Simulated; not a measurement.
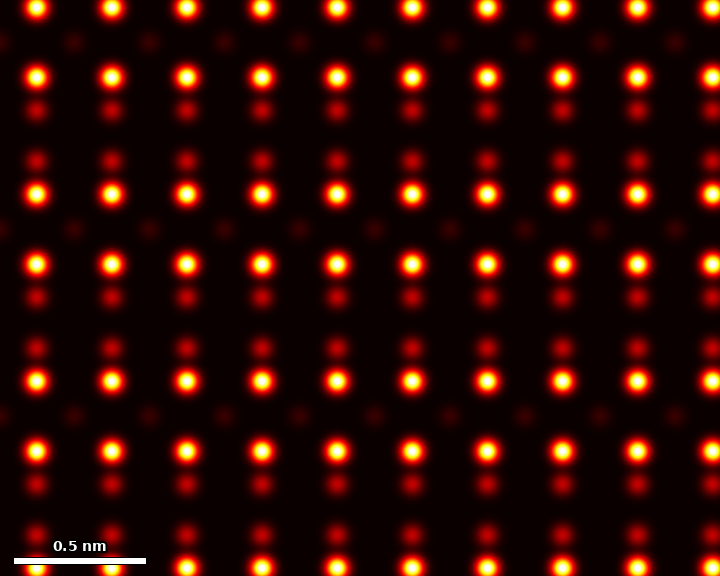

Dark-field STEM-like image of ThSeO (P4/nmm, No. 129). The image is simulated as a sum over atoms of Z^1.7, blurred by a 0.60 Å probe (no channelling). The display is stretched by a gamma of 0.8; percentages refer to the linear signal. Model: the end point of a relaxation at fixed volume with DFT PBE, scalar-relativistic, plane waves, PAW.

```cif
data_structure
_symmetry_space_group_name_H-M 'P 1'
_symmetry_Int_Tables_number 1
_cell_length_a 4.0391
_cell_length_b 4.0391
_cell_length_c 7.1063
_cell_angle_alpha 90.000
_cell_angle_beta 90.000
_cell_angle_gamma 90.000
_cell_volume 115.93
loop_
_atom_site_label
_atom_site_type_symbol
_atom_site_fract_x
_atom_site_fract_y
_atom_site_fract_z
_atom_site_occupancy
Th1 Th 0.50000 0.00000 0.18740 1
Th2 Th 0.00000 0.50000 0.81260 1
O1 O 0.00000 0.00000 0.00000 1
O2 O 0.50000 0.50000 0.00000 1
Se1 Se 0.50000 0.00000 0.63641 1
Se2 Se 0.00000 0.50000 0.36359 1
```

Along which zone axis is the crystal seen: [111], [110], [221] or [100]? (Directions equivalent by symmetry count as one.)

Answer. [110]. The projected cells are 3.62 × 3.62 Å, 104° for [111]; 2.86 × 7.11 Å, 90° for [110]; 3.02 × 3.23 Å, 118° for [221]; 4.04 × 7.11 Å, 90° for [100], and the image repeats as the [110] one does.

Timing: a run of the PBE fixed-volume relaxation behind this (6 atoms in its input) took 7 s of wall time on 4 threads of Arm Neoverse V2, with a peak memory of 0.57 GiB. The command was `dft run input.yaml --threads 4 --pin off --max-ram 6144MiB --backend cpu --events-out ev --progress --plain --runs-dir out`. The host was shared, so the time is rough. The program was a development build.
